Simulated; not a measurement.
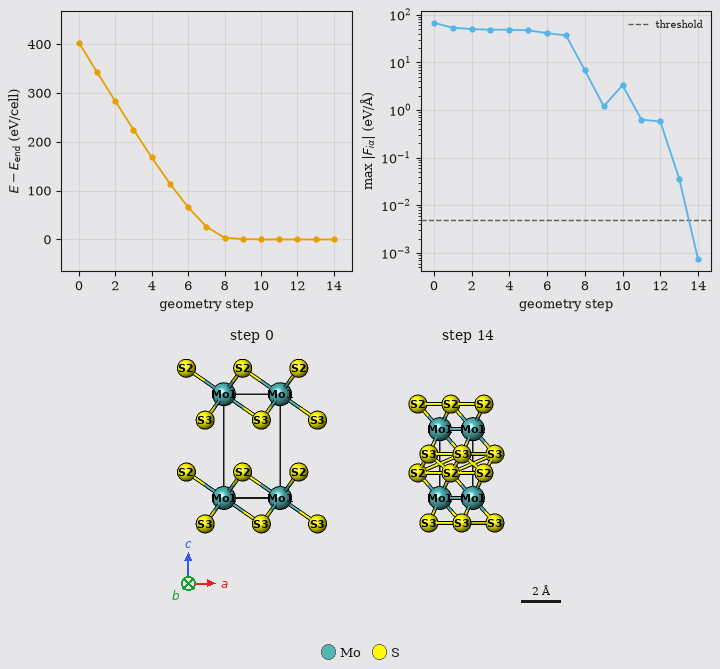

First and last geometry of a relaxation of crystalline MoS₂ (a generated structure, set up in P-3m1), with the history of the run. A ball-and-stick model of the cell of the calculation, seen along the b axis.

The calculation used an electronic-structure code, DFT, PBE, PAW with the program's default frozen-core files, scalar-relativistic; changed: basis.ecutwfc = 30, scf.max_iter = 75.

The input:
```yaml
crystal:
  lattice:
    - [3.3644899017, 0.0, 0.0]
    - [-1.6822449509, 2.9137337257, 0.0]
    - [0.0, 0.0, 5.3831838427]
  atoms:
    - { symbol: Mo, position: [0.0, 0.0, 0.0] }
    - { symbol: S, position: [0.3333333333, 0.6666666667, 0.25] }
    - { symbol: S, position: [0.6666666667, 0.3333333333, 0.75] }
kpoints:
  mp_grid: { grid: [11, 11, 6] }
scf:
  occupations: { method: fermi_dirac, width: 0.03 }
  max_iter: 75
hamiltonian:
  xc: pbe
  pseudopotentials: { kind: paw }
output:
  forces: true
  stress: true
relax:
  f_tol: 0.005
  max_steps: 80
  cell: {}
basis:
  ecutwfc: 30
```

Launched with:
```bash
dft run input.yaml --threads 1 --pin off --max-ram 3072MiB --backend cpu --events-out ev --progress --plain --runs-dir out
```

Q: Read the history and describe the run.

A: The relaxation's steps had converged, but the run as a whole did not end as converged. The input was poor on purpose: a cutoff far too low. The energy falls by 403.411 eV per cell of the calculation in 14 geometry steps. Largest force component: 67 eV/Å at the start, 0.00074 eV/Å at the end. The pressure goes from −1035.11 to −0.03 GPa. The largest moves relative to the cell, 0.40 Å, are those of S2 and S3. S3 goes along −c. Mo stays in place. The volume changes by −77.1 %, with a = b 3.364 → 1.976 Å (−41.3 %), c 5.383 → 3.571 Å (−33.7 %). Among the contacts that change: S2–S3 4.726 → 2.481 Å, Mo1–S2 4.480 → 2.543 Å, S2–S3 (another image) 3.319 → 1.501 Å, S2–S2 3.364 → 1.976 Å. New near contacts form: S2–S3 (3.32 → 1.50 Å). Among the angles between lasting bonds that change: S2–Mo1–S2 90.8° → 69.7°, Mo1–S2–Mo1 90.8° → 69.7°, S2–Mo1–S3 89.2° → 110.3°. The space group stays P-3m1 (No. 164). Cost: 11 s on 1 thread of Intel(R) Xeon(R) Platinum 8259CL CPU @ 2.50GHz (Skylake/Cascade Lake) (shared host), peak memory 0.38 GiB.

Limits of the set-up: the cutoff lies below the recommended one.
